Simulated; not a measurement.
System: MgZn₃O₄, space group P-43m (No. 215) (cell built by us, not taken from a database).

The given structure:
```
CELL_PARAMETERS angstrom
4.61354 0.00000 0.00000
0.00000 4.61354 0.00000
0.00000 0.00000 4.61354
ATOMIC_POSITIONS crystal
Mg 0.50000 0.50000 0.50000
Zn 0.50000 0.00000 0.00000
Zn 0.00000 0.00000 0.50000
Zn 0.00000 0.50000 0.00000
O 0.25166 0.74834 0.25166
O 0.25166 0.25166 0.74834
O 0.74834 0.74834 0.74834
O 0.74834 0.25166 0.25166
```

How it was computed, with an electronic-structure code: harmonic phonon frequencies at the irreducible points of a q mesh with atoms at rest in the given cell, q in fractions of the reciprocal cell vectors, no long-range term at q = 0, imaginary frequencies are negative, the first points where there are many; plane waves with PAW datasets. Level: PBE, no spin polarisation.

```csv
setting,value
wave cutoff,420 eV
k mesh,6×6×6
occupations,fixed
pressure,0 GPa
phonon method,linear response
q mesh,2×2×2
```

What does the calculation give for the phonon frequencies at several wave vectors (in fractions of the reciprocal vectors of the given cell)?

No frequency is imaginary, so the structure is stable to these displacements at the wave vectors computed. The highest mode among the wave vectors computed lies at 581.3 cm⁻¹, at (0 0 −0.5) (at the zone centre itself the field of polar modes is left out).

```csv
at,frequency (cm⁻¹)
(0 0 0),0.0
(0 0 0),0.0
(0 0 0),0.0
(0 0 0),129.8
(0 0 0),129.8
(0 0 0),129.8
(0 0 0),159.2
(0 0 0),159.2
(0 0 0),159.2
(0 0 0),301.2
(0 0 0),301.2
(0 0 0),301.2
(0 0 0),384.6
(0 0 0),384.6
(0 0 0),384.6
(0 0 0),433.0
(0 0 0),433.0
(0 0 0),433.0
(0 0 0),498.8
(0 0 0),498.8
(0 0 0),498.8
(0 0 0),510.6
(0 0 0),512.0
(0 0 0),512.0
(0 0 -0.5),100.7
(0 0 -0.5),100.7
(0 0 -0.5),115.3
(0 0 -0.5),115.3
(0 0 -0.5),143.7
(0 0 -0.5),158.2
(0 0 -0.5),172.7
(0 0 -0.5),180.1
(0 0 -0.5),180.1
(0 0 -0.5),260.5
(0 0 -0.5),286.0
(0 0 -0.5),286.0
(0 0 -0.5),395.2
(0 0 -0.5),395.2
(0 0 -0.5),424.7
(0 0 -0.5),424.7
(0 0 -0.5),471.0
(0 0 -0.5),482.8
(0 0 -0.5),483.2
(0 0 -0.5),490.5
(0 0 -0.5),497.1
(0 0 -0.5),497.1
(0 0 -0.5),526.3
(0 0 -0.5),581.3
(0 -0.5 -0.5),91.0
(0 -0.5 -0.5),97.7
(0 -0.5 -0.5),107.1
(0 -0.5 -0.5),107.1
(0 -0.5 -0.5),142.1
(0 -0.5 -0.5),152.5
(0 -0.5 -0.5),152.5
(0 -0.5 -0.5),196.4
(0 -0.5 -0.5),213.4
(0 -0.5 -0.5),270.7
(0 -0.5 -0.5),285.0
(0 -0.5 -0.5),285.0
```
(the first 60 of 96 rows)

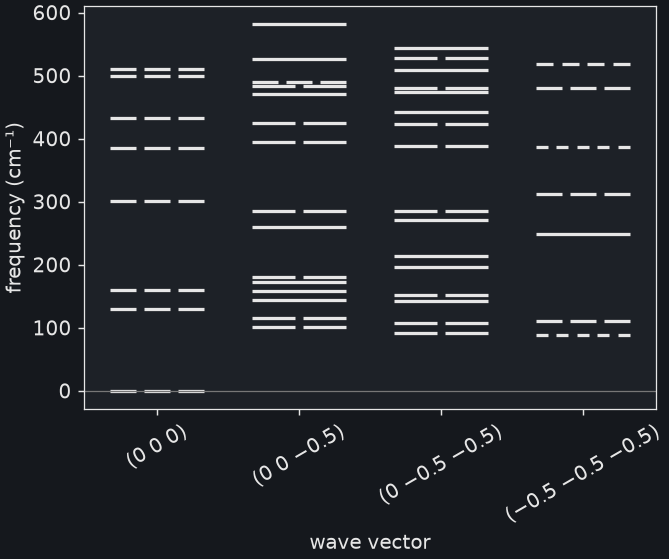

Imaginary frequencies are drawn as negative.

Limits of the calculation: response not fully shown to be converged on the k mesh.

The PBE phonon run behind this took 33 min of wall time on one thread of Intel Xeon at 2.5 GHz (Skylake/Cascade Lake), with a peak memory of 1.9 GiB. Launch command: `dft run input.yaml --threads 1 --pin off --max-ram 2560MiB --backend cpu --events-out ev --progress --plain --runs-dir out`. The host was shared, and the program was a development build.
